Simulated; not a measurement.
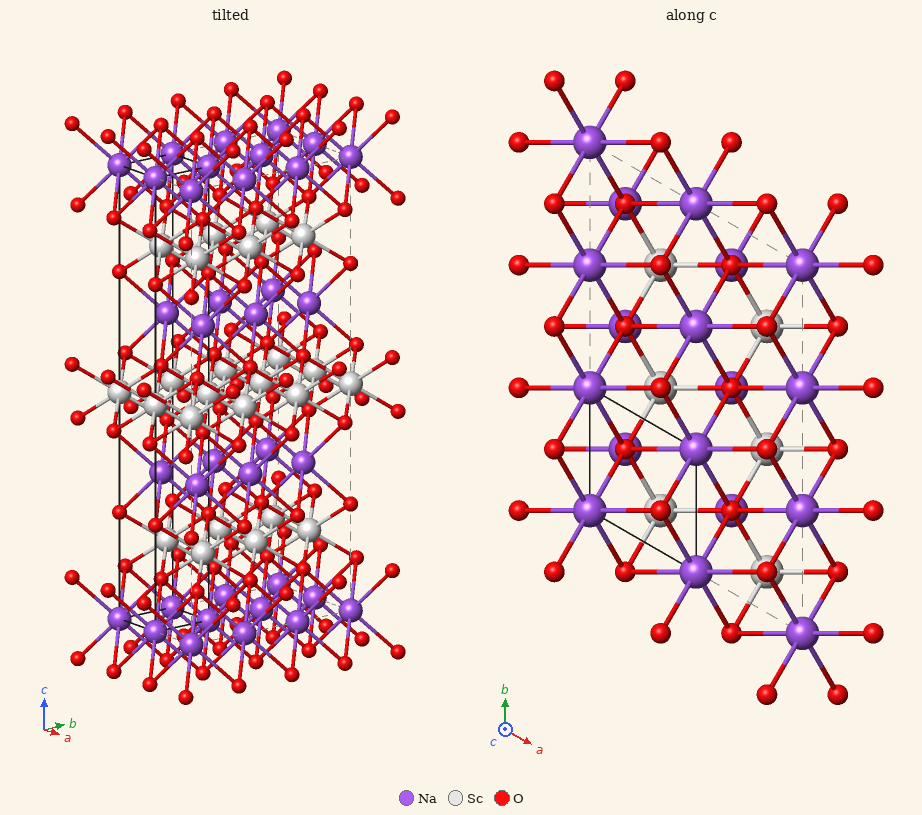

Ball-and-stick drawing of the structure, looking slightly off an axis and along the c axis. A 2×3×1 array of cells is drawn; the conventional unit cell has the solid edges. Some neighbours outside the box are added.

NaScO2, space group R-3m (No. 166), a = 3.16 Å, b = 3.16 Å, c = 16.19 Å, α = 90.00°, β = 90.00°, γ = 120.00°.

Setup: DFT, PBE, plane waves, PAW; a cutoff energy of 420 eV, k-points about 0.23 Å⁻¹ apart, Fermi-Dirac smearing of 0.02 eV, no spin polarisation.

> Is the electronic structure metallic or gapped?

An insulator at this level, with a gap of 4.06 eV, indirect; the smallest direct gap is 4.73 eV.

> What is the computed pressure?

The computed pressure is 3.4 GPa (compressed: it would expand).

Origin of the cell: a structure type filled with these elements by a generator (whether the compound takes this form wasn't checked). Earlier steps of the study may have refined or changed the cell and positions. It was run through an electronic-structure code as a DFT input.

Run time: the PBE single point behind this (4 atoms in its input) took 3 s (wall time) on 2 threads of Intel Xeon Platinum 8488C (Sapphire Rapids). Command: `dft run input.yaml --threads 2 --pin off --max-ram 2211MiB --backend cpu --events-out ev --progress --plain --runs-dir out`. The host was shared with other jobs. The program was a development build.
